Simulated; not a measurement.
# TlCl: LDA, GGA and meta-GGA on one cell

How much do pressure and electronic structure of TlCl hang on the functional? The cell is held and solved under LDA, PBEsol, r²SCAN. Some runs scale the volume too.

Program: an electronic-structure code. Level of theory: DFT, scalar-relativistic, functionals as named in each step. These are calculated values, not measurements.

3 further runs of the same task are left out: 1 that didn't finish, 2 set aside as unsound or not needed.

## 1. The system as given

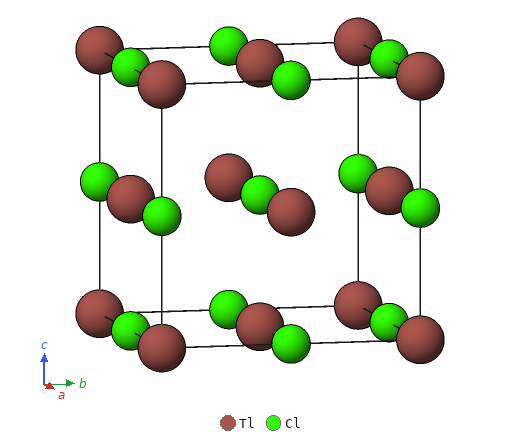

Start, viewed slightly off an axis; thallium brown, chlorine green. Atoms on the faces are drawn again on the opposite ones. The cell drawn here is the conventional one.

As a file:

```cif
data_structure
_symmetry_space_group_name_H-M 'Fm-3m'
_symmetry_Int_Tables_number 225
_cell_length_a 6.5310
_cell_length_b 6.5310
_cell_length_c 6.5310
_cell_angle_alpha 90.000
_cell_angle_beta 90.000
_cell_angle_gamma 90.000
_cell_volume 278.58
loop_
_atom_site_label
_atom_site_type_symbol
_atom_site_symmetry_multiplicity
_atom_site_Wyckoff_symbol
_atom_site_fract_x
_atom_site_fract_y
_atom_site_fract_z
_atom_site_occupancy
Tl1 Tl 4 a 0.00000 0.00000 0.00000 1
Cl1 Cl 4 b 0.50000 0.00000 0.00000 1
```

The file gives the conventional cell by its symmetry; the runs use the cell typed in the input.

Atoms are numbered in the order of the input: Tl1, Cl2.

## 2. LDA, LAPW

Contents of input.yaml:

```yaml
crystal:
  lattice:
    - [0.0, 3.265508143, 3.265508143]
    - [3.265508143, 0.0, 3.265508143]
    - [3.265508143, 3.265508143, 0.0]
  atoms:
    - { symbol: Tl, position: [0.0, 0.0, 0.0] }
    - { symbol: Cl, position: [0.5, 0.5, 0.5] }
kpoints:
  mp_grid: { grid: [12, 12, 12] }
  band_path:
    path:
      - [0.0, 0.0, 0.0]
      - [0.5, 0.0, 0.5]
      - [0.625, 0.25, 0.625]
      - [0.375, 0.375, 0.75]
      - [0.0, 0.0, 0.0]
      - [0.5, 0.5, 0.5]
      - [0.5, 0.25, 0.75]
      - [0.5, 0.0, 0.5]
    npoints: 5
scf:
  occupations: { method: fermi_dirac, width: 0.05 }
hamiltonian:
  xc: lda
  pseudopotentials: { kind: all_electron, lapw: { basis_error: 0.001 } }
output:
  forces: true
  stress: true
  eigenvalues: true
```

Launch:

```console
$ dft run input.yaml --threads 1 --pin off --max-ram 2048MiB --backend cpu --events-out ev --progress --plain --runs-dir out
```

The program printed, cut to the lines that bear on the results:

```text
LAPW: plane waves up to 6.291 Å⁻¹, error target 1.0e-3 eV per atom; small_component_spin mean_spin; Cl in spheres of 1.490 Å, 15 of its electrons in bands, Dirac shells []; Tl in spheres of 1.776 Å, 35 of its electrons in bands, Dirac shells []
[...]
Pseudopotentials: kind: all_electron
Pseudopotential: Tl, LAPW, valence charge 35, Koelling and Harmon's equation, gaussian nucleus
Pseudopotential: Cl, LAPW, valence charge 15, Koelling and Harmon's equation, gaussian nucleus
Functional definition: SPW92
[...]
Crystal: 2 atoms, lattice volume = 69.644 Å³
Basis set: ecut = 150.76324456669585 eV, 283 PW (Γ), exchange–correlation at level 2
Bands: 30, of which v1, the nominal top of the filled ones, is band 25 counted from 1 (24 counted from 0)
Symmetry: 48 space group operations
Space group: Fm-3m (ITA 225), of the structure as read, at distance tolerance 4.1e-5 Å
k-points: 72 of 1728
[...]
SCF iter   1: F=—  HF=-563003.585298 eV  |F-HF|=—  |Δ(HF+E_count)|=         —  Δρ=1.88e-2  dr2=6.65e-1  ethr=1.33e-3  ⟨swp⟩=2.0  Hψ=13058  notcnv=0
[...]
SCF iter   7: F=-563003.201503 eV  HF=-563003.201503 eV  |F-HF|=9.20e-9  |Δ(HF+E_count)|=   7.54e-7  Δρ=5.63e-6  dr2=4.99e-8  ethr=7.06e-9  ⟨swp⟩=2.0  Hψ=6442  notcnv=0
[...]
NSCF: frozen V_eff on 36 k-points
SCF converged after 7 iterations
Free energy (F): -563003.201503 eV
[...]
E sigma→0 (E₀):  -563003.201503 eV
Fermi energy:    6.352582 eV
[...]
--- Forces (eV/Å), atoms counted from 1 ---
  atom   1  Tl    -0.00000000     0.00000000     0.00000000
  atom   2  Cl     0.00000000    -0.00000000     0.00000000
[...]
--- Stress (GPa, compression-positive) ---
       -3.112598      -0.000000       0.000000
       -0.000000      -3.112598       0.000000
        0.000000       0.000000      -3.112598
  P = ⅓ Tr σ = -3.1126 GPa (-31.126 kbar)
--- Band table (eV; the first three rows and the last of 72) ---
[...]
```

Wall time 18 s (1 thread, shared host).

Result: pressure -3.11 GPa; gap 2.30 eV, direct at L.

## 3. LDA, PAW

Changes to input.yaml since step 2:

```diff
@@ -25,3 +25,3 @@
   xc: lda
-  pseudopotentials: { kind: all_electron, lapw: { basis_error: 0.001 } }
+  pseudopotentials: { kind: paw }
 output:
@@ -30 +30,6 @@
   eigenvalues: true
+  efg: { contact_densities: true }
+  write_density: true
+  write_potential: true
+  elf: true
+  volumetric_format: npy
```

Launch:

```console
$ dft run input.yaml --threads 1 --pin off --max-ram 2048MiB --backend cpu --events-out ev --progress --plain --runs-dir out
```

The program printed, cut to the lines that bear on the results:

```text
Tl: output.efg is read without spin–orbit coupling, which moves field gradients at and beside such atoms by some per cent and up to a factor of two; PAW files take it under magnetization.noncollinear and magnetization.spin_orbit
[...]
Pseudopotentials: kind: paw
Pseudopotential: Tl, paw, valence charge 13, recommended cutoff 420 eV (normal)
Pseudopotential: Cl, paw, valence charge 7, recommended cutoff 420 eV (normal)
[... 1 set-up line as earlier in the session ...]
[...]
Crystal: 2 atoms, lattice volume = 69.644 Å³
Basis set: ecut = 420 eV, 1363 PW (Γ)
Bands: 14, of which v1, the nominal top of the filled ones, is band 10 counted from 1 (9 counted from 0)
[... 2 set-up lines as earlier in the session ...]
k-points: 72 of 1728
[...]
--- Forces (eV/Å), atoms counted from 1 ---
  atom   1  Tl    -0.00000000     0.00000000    -0.00000000
  atom   2  Cl     0.00000000    -0.00000000     0.00000000
[...]
--- Stress (GPa, compression-positive) ---
       -3.117305      -0.000000       0.000000
       -0.000000      -3.117305       0.000000
        0.000000       0.000000      -3.117305
  P = ⅓ Tr σ = -3.1173 GPa (-31.173 kbar)
--- PAW observables at the nuclei: V_zz in 10²¹ V/m², potentials from the cell's mean, atoms counted from 1 ---
  atom   1  Tl V_zz =    -0.000000   η = 0.0000   by run symmetry: forbidden
            electrostatic potential = -17127.240269 V   contact ρ = 15225596.989510 e/Å³
  atom   2  Cl V_zz =    +0.000000   η = 0.0000   by run symmetry: forbidden
            electrostatic potential = -1775.456559 V   contact ρ = 23907.258527 e/Å³
--- Band table (eV; the first three rows and the last of 72) ---
  k-point 0: bands = ["-10.6304", "-6.7881", "-6.7881", "-6.7881", "-6.7730", "-6.7730", "-1.2201", "1.2530", "1.2530", "1.2530", "9.5044", "9.5044", "9.5044", "11.6250"]
[...]
```

It took 7 s on 1 thread, shared host.

Read from it: pressure -3.12 GPa; gap 2.30 eV, direct at L.

## 4. LDA, LAPW, volume × 0.96

Contents of input.yaml:

```yaml
crystal:
  lattice:
    - [0.0, 3.2213742444, 3.2213742444]
    - [3.2213742444, 0.0, 3.2213742444]
    - [3.2213742444, 3.2213742444, 0.0]
  atoms:
    - { symbol: Tl, position: [0.0, 0.0, 0.0] }
    - { symbol: Cl, position: [0.5, 0.5, 0.5] }
kpoints:
  mp_grid: { grid: [12, 12, 12] }
scf:
  occupations: { method: fermi_dirac, width: 0.05 }
hamiltonian:
  xc: lda
  pseudopotentials: { kind: all_electron, lapw: { basis_error: 0.001 } }
output:
  forces: true
  stress: true
  eigenvalues: true
```

Launch:

```console
$ dft run input.yaml --threads 1 --pin off --max-ram 2048MiB --backend cpu --events-out ev --progress --plain --runs-dir out
```

The program printed, cut to the lines that bear on the results:

```text
LAPW: plane waves up to 6.387 Å⁻¹, error target 1.0e-3 eV per atom; small_component_spin mean_spin; Cl in spheres of 1.467 Å, 15 of its electrons in bands, Dirac shells []; Tl in spheres of 1.755 Å, 35 of its electrons in bands, Dirac shells []
[...]
[... 4 set-up lines as earlier in the session ...]
[...]
Crystal: 2 atoms, lattice volume = 66.858 Å³
Basis set: ecut = 155.4129119866387 eV, 283 PW (Γ), exchange–correlation at level 2
Bands: 30, of which v1, the nominal top of the filled ones, is band 25 counted from 1 (24 counted from 0)
[... 2 set-up lines as earlier in the session ...]
k-points: 72 of 1728
[...]
SCF iter   1: F=—  HF=-563003.601938 eV  |F-HF|=—  |Δ(HF+E_count)|=         —  Δρ=1.89e-2  dr2=6.23e-1  ethr=1.25e-3  ⟨swp⟩=2.1  Hψ=13114  notcnv=0
[...]
SCF iter   7: F=-563003.251030 eV  HF=-563003.251030 eV  |F-HF|=4.54e-9  |Δ(HF+E_count)|=   6.56e-7  Δρ=5.02e-6  dr2=3.65e-8  ethr=6.02e-9  ⟨swp⟩=2.0  Hψ=6418  notcnv=0
[...]
SCF converged after 7 iterations
Free energy (F): -563003.251030 eV
[...]
E sigma→0 (E₀):  -563003.251030 eV
Fermi energy:    6.877639 eV
[...]
--- Forces (eV/Å), atoms counted from 1 ---
  atom   1  Tl    -0.00000000     0.00000000    -0.00000000
  atom   2  Cl     0.00000000     0.00000000     0.00000000
[...]
--- Stress (GPa, compression-positive) ---
       -2.554561      -0.000000       0.000000
       -0.000000      -2.554561       0.000000
        0.000000       0.000000      -2.554561
  P = ⅓ Tr σ = -2.5546 GPa (-25.546 kbar)
--- Band table (eV; the first three rows and the last of 72) ---
[...]
```

Wall time 15 s (1 thread, shared host).

In short: pressure -2.55 GPa; gap on the k mesh 2.17 eV.

## 5. LDA, PAW, volume × 0.96

Changes to input.yaml since step 4:

```diff
@@ -14,3 +14,3 @@
   xc: lda
-  pseudopotentials: { kind: all_electron, lapw: { basis_error: 0.001 } }
+  pseudopotentials: { kind: paw }
 output:
@@ -19 +19,2 @@
   eigenvalues: true
+  efg: { contact_densities: true }
```

Launch:

```console
$ dft run input.yaml --threads 1 --pin off --max-ram 2048MiB --backend cpu --events-out ev --progress --plain --runs-dir out
```

The program printed, cut to the lines that bear on the results:

```text
Tl: output.efg is read without spin–orbit coupling, which moves field gradients at and beside such atoms by some per cent and up to a factor of two; PAW files take it under magnetization.noncollinear and magnetization.spin_orbit
[...]
[... 4 set-up lines as earlier in the session ...]
[...]
Crystal: 2 atoms, lattice volume = 66.858 Å³
Basis set: ecut = 420 eV, 1291 PW (Γ)
Bands: 14, of which v1, the nominal top of the filled ones, is band 10 counted from 1 (9 counted from 0)
[... 2 set-up lines as earlier in the session ...]
k-points: 72 of 1728
[...]
--- Forces (eV/Å), atoms counted from 1 ---
  atom   1  Tl    -0.00000000     0.00000000     0.00000000
  atom   2  Cl     0.00000000     0.00000000    -0.00000000
[...]
--- Stress (GPa, compression-positive) ---
       -2.559677      -0.000000      -0.000000
        0.000000      -2.559677      -0.000000
        0.000000       0.000000      -2.559677
  P = ⅓ Tr σ = -2.5597 GPa (-25.597 kbar)
--- PAW observables at the nuclei: V_zz in 10²¹ V/m², potentials from the cell's mean, atoms counted from 1 ---
  atom   1  Tl V_zz =    -0.000000   η = 0.0000   by run symmetry: forbidden
            electrostatic potential = -17127.780686 V   contact ρ = 15225600.053089 e/Å³
  atom   2  Cl V_zz =    +0.000000   η = 0.0000   by run symmetry: forbidden
            electrostatic potential = -1775.870169 V   contact ρ = 23907.381396 e/Å³
--- Band table (eV; the first three rows and the last of 72) ---
  k-point 0: bands = ["-10.3802", "-6.3633", "-6.3633", "-6.3633", "-6.3481", "-6.3481", "-0.8125", "1.5440", "1.5440", "1.5440", "10.0909", "10.0909", "10.0909", "12.0441"]
[...]
```

Run time: 5.2 s. Hardware: 1 thread, shared host.

Result: pressure -2.56 GPa; gap on the k mesh 2.17 eV.

## 6. PBEsol, LAPW

Contents of input.yaml:

```yaml
crystal:
  lattice:
    - [0.0, 3.265508143, 3.265508143]
    - [3.265508143, 0.0, 3.265508143]
    - [3.265508143, 3.265508143, 0.0]
  atoms:
    - { symbol: Tl, position: [0.0, 0.0, 0.0] }
    - { symbol: Cl, position: [0.5, 0.5, 0.5] }
kpoints:
  mp_grid: { grid: [12, 12, 12] }
  band_path:
    path:
      - [0.0, 0.0, 0.0]
      - [0.5, 0.0, 0.5]
      - [0.625, 0.25, 0.625]
      - [0.375, 0.375, 0.75]
      - [0.0, 0.0, 0.0]
      - [0.5, 0.5, 0.5]
      - [0.5, 0.25, 0.75]
      - [0.5, 0.0, 0.5]
    npoints: 5
scf:
  occupations: { method: fermi_dirac, width: 0.05 }
hamiltonian:
  xc: pbesol
  pseudopotentials: { kind: all_electron, lapw: { basis_error: 0.001 } }
output:
  forces: true
  stress: true
  eigenvalues: true
```

Launch:

```console
$ dft run input.yaml --threads 1 --pin off --max-ram 2048MiB --backend cpu --events-out ev --progress --plain --runs-dir out
```

The program printed, cut to the lines that bear on the results:

```text
LAPW: plane waves up to 6.287 Å⁻¹, error target 1.0e-3 eV per atom; small_component_spin mean_spin; Cl in spheres of 1.489 Å, 15 of its electrons in bands, Dirac shells []; Tl in spheres of 1.776 Å, 35 of its electrons in bands, Dirac shells []
[...]
[... 3 set-up lines as earlier in the session ...]
Functional definition: PBEsol
[...]
Crystal: 2 atoms, lattice volume = 69.644 Å³
Basis set: ecut = 150.5721774072258 eV, 283 PW (Γ), exchange–correlation at level 2
Bands: 30, of which v1, the nominal top of the filled ones, is band 25 counted from 1 (24 counted from 0)
[... 2 set-up lines as earlier in the session ...]
k-points: 72 of 1728
[...]
SCF iter   1: F=—  HF=-563169.322154 eV  |F-HF|=—  |Δ(HF+E_count)|=         —  Δρ=1.91e-2  dr2=6.81e-1  ethr=1.36e-3  ⟨swp⟩=2.0  Hψ=13056  notcnv=0
[...]
SCF iter   7: F=-563168.945640 eV  HF=-563168.945640 eV  |F-HF|=1.02e-7  |Δ(HF+E_count)|=   9.97e-7  Δρ=5.64e-6  dr2=4.52e-8  ethr=9.79e-9  ⟨swp⟩=3.0  Hψ=6557  notcnv=0
[...]
NSCF: frozen V_eff on 36 k-points
SCF converged after 7 iterations
Free energy (F): -563168.945640 eV
[...]
E sigma→0 (E₀):  -563168.945640 eV
Fermi energy:    6.643791 eV
[...]
--- Forces (eV/Å), atoms counted from 1 ---
  atom   1  Tl    -0.00000000     0.00000000    -0.00000000
  atom   2  Cl     0.00000000    -0.00000000    -0.00000000
[...]
--- Stress (GPa, compression-positive) ---
       -1.693630       0.000000      -0.000000
        0.000000      -1.693630       0.000000
       -0.000000       0.000000      -1.693630
  P = ⅓ Tr σ = -1.6936 GPa (-16.936 kbar)
--- Band table (eV; the first three rows and the last of 72) ---
[...]
```

Wall time 19 s (1 thread, shared host).

Result: pressure -1.69 GPa; gap 2.42 eV, direct at L.

## 7. PBEsol, PAW

Changes to input.yaml since step 6:

```diff
@@ -25,3 +25,3 @@
   xc: pbesol
-  pseudopotentials: { kind: all_electron, lapw: { basis_error: 0.001 } }
+  pseudopotentials: { kind: paw }
 output:
@@ -30 +30,6 @@
   eigenvalues: true
+  efg: { contact_densities: true }
+  write_density: true
+  write_potential: true
+  elf: true
+  volumetric_format: npy
```

Launch:

```console
$ dft run input.yaml --threads 1 --pin off --max-ram 2048MiB --backend cpu --events-out ev --progress --plain --runs-dir out
```

The program printed, cut to the lines that bear on the results:

```text
Tl: output.efg is read without spin–orbit coupling, which moves field gradients at and beside such atoms by some per cent and up to a factor of two; PAW files take it under magnetization.noncollinear and magnetization.spin_orbit
[...]
[... 4 set-up lines as earlier in the session ...]
[...]
Crystal: 2 atoms, lattice volume = 69.644 Å³
Basis set: ecut = 420 eV, 1363 PW (Γ), exchange–correlation on 64×64×64 points (8 copies of the dense FFT grid, shifted against one another)
Bands: 14, of which v1, the nominal top of the filled ones, is band 10 counted from 1 (9 counted from 0)
[... 2 set-up lines as earlier in the session ...]
k-points: 72 of 1728
[...]
--- Forces (eV/Å), atoms counted from 1 ---
  atom   1  Tl    -0.00000000     0.00000000    -0.00000000
  atom   2  Cl     0.00000000    -0.00000000    -0.00000000
[...]
--- Stress (GPa, compression-positive) ---
       -1.697181      -0.000000       0.000000
       -0.000000      -1.697181       0.000000
        0.000000      -0.000000      -1.697181
  P = ⅓ Tr σ = -1.6972 GPa (-16.972 kbar)
--- PAW observables at the nuclei: V_zz in 10²¹ V/m², potentials from the cell's mean, atoms counted from 1 ---
  atom   1  Tl V_zz =    -0.000000   η = 0.0000   by run symmetry: forbidden
            electrostatic potential = -17127.389579 V   contact ρ = 15264902.005616 e/Å³
  atom   2  Cl V_zz =    +0.000000   η = 0.0000   by run symmetry: forbidden
            electrostatic potential = -1775.278529 V   contact ρ = 24019.091228 e/Å³
--- Band table (eV; the first three rows and the last of 72) ---
  k-point 0: bands = ["-10.4711", "-6.5991", "-6.5991", "-6.5991", "-6.5800", "-6.5800", "-0.8990", "1.4543", "1.4543", "1.4543", "9.8345", "9.8345", "9.8345", "11.9387"]
[...]
```

Wall time 7.6 s (1 thread, shared host).

Result: pressure -1.70 GPa; gap 2.42 eV, direct at L.

## 8. r²SCAN, LAPW

Changes to input.yaml since step 7:

```diff
@@ -24,4 +24,4 @@
 hamiltonian:
-  xc: pbesol
-  pseudopotentials: { kind: paw }
+  xc: r2scan
+  pseudopotentials: { kind: all_electron, lapw: { basis_error: 0.001 } }
 output:
@@ -30,6 +30 @@
   eigenvalues: true
-  efg: { contact_densities: true }
-  write_density: true
-  write_potential: true
-  elf: true
-  volumetric_format: npy
```

Launch:

```console
$ dft run input.yaml --threads 1 --pin off --max-ram 2048MiB --backend cpu --events-out ev --progress --plain --runs-dir out
```

The program printed, cut to the lines that bear on the results:

```text
LAPW: plane waves up to 6.297 Å⁻¹, error target 1.0e-3 eV per atom; small_component_spin mean_spin; Cl in spheres of 1.491 Å, 15 of its electrons in bands, Dirac shells []; Tl in spheres of 1.774 Å, 35 of its electrons in bands, Dirac shells []
[...]
[... 3 set-up lines as earlier in the session ...]
Functional definition: r2SCAN
[...]
Crystal: 2 atoms, lattice volume = 69.644 Å³
Basis set: ecut = 151.0625326688543 eV, 283 PW (Γ), exchange–correlation at level 3
Bands: 30, of which v1, the nominal top of the filled ones, is band 25 counted from 1 (24 counted from 0)
[... 2 set-up lines as earlier in the session ...]
k-points: 72 of 1728
[...]
the basis was enlarged: its passes take 1.7 MiB over the memory plan, 1 of 1 planned eigensolver slots
[...]
SCF iter   7: F=-563406.122341 eV  HF=-563406.122341 eV  |F-HF|=1.84e-7  |Δ(HF+E_count)|=   3.32e-6  Δρ=4.88e-6  dr2=3.35e-8  dr2_τ=5.08e-8  ethr=3.55e-9  ⟨swp⟩=3.0  Hψ=6529  notcnv=0
[...]
NSCF: frozen V_eff on 36 k-points
SCF converged after 7 iterations
Free energy (F): -563406.122341 eV
[...]
E sigma→0 (E₀):  -563406.122341 eV
Fermi energy:    6.678639 eV
[...]
--- Forces (eV/Å), atoms counted from 1 ---
  atom   1  Tl    -0.00000000     0.00000000     0.00000000
  atom   2  Cl     0.00000000    -0.00000000    -0.00000000
[...]
--- Stress (GPa, compression-positive) ---
       -0.871265       0.000000       0.000000
        0.000000      -0.871265      -0.000000
        0.000000      -0.000000      -0.871265
  P = ⅓ Tr σ = -0.8713 GPa (-8.713 kbar)
--- Band table (eV; the first three rows and the last of 72) ---
[...]
```

Run time: 21 s. Hardware: 1 thread, shared host.

This run gives: pressure -0.87 GPa; gap 2.87 eV, direct at L.

[end of part 1 of 2]
